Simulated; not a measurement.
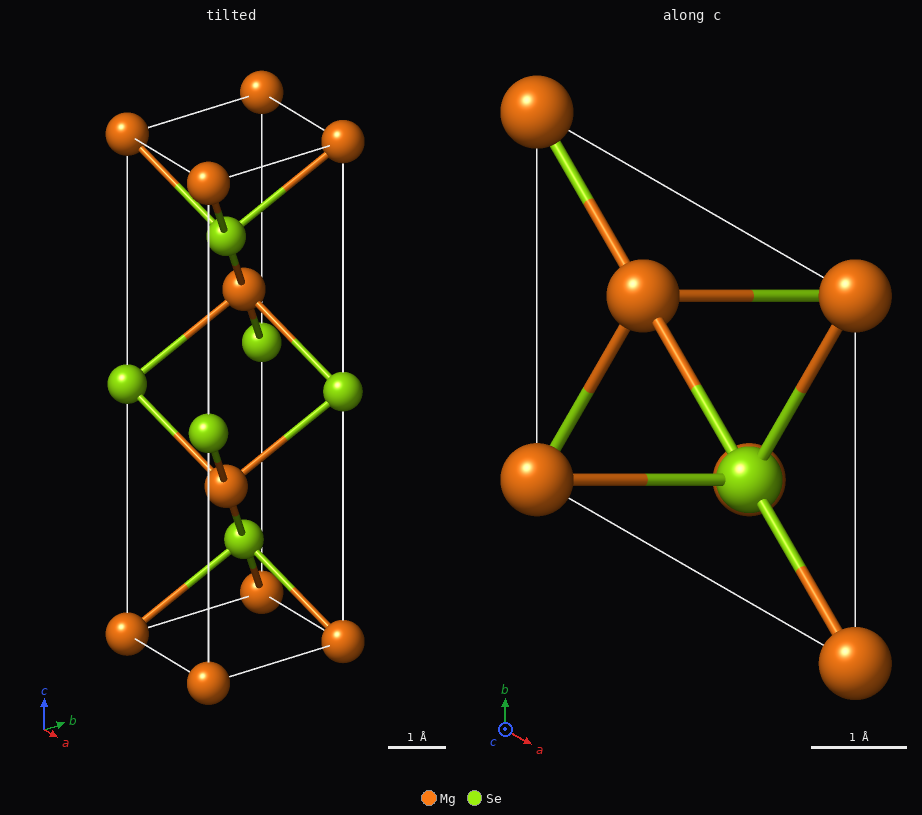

An orthographic ball-and-stick view of the structure, slightly off an axis and along the c axis. The conventional unit cell is drawn as a box.

MgSe, space group R-3m (No. 166), a = 3.87 Å, b = 3.87 Å, c = 9.15 Å, α = 90.00°, β = 90.00°, γ = 120.00°.

The calculation used DFT, r2SCAN, plane waves, PAW, with E_cut = 500 eV, k-points about 0.25 Å⁻¹ apart, no spin polarisation.

### Metal or not?

A semiconductor at this level, with a gap of 2.29 eV, indirect; the smallest direct gap is 3.44 eV.

### Give the pressure and its sign.

The computed pressure is 2.5 GPa (compressed: it would expand).

It goes back to a structure type filled with these elements by a generator (whether the compound takes this form wasn't checked). The cell was then strained or its atoms displaced on purpose. A calculation with the program used it as input.

Time and hardware: the r2SCAN single point behind this (2 atoms in its input) took 1.9 s of wall time on 4 threads (processor not recorded). The program was a development build.
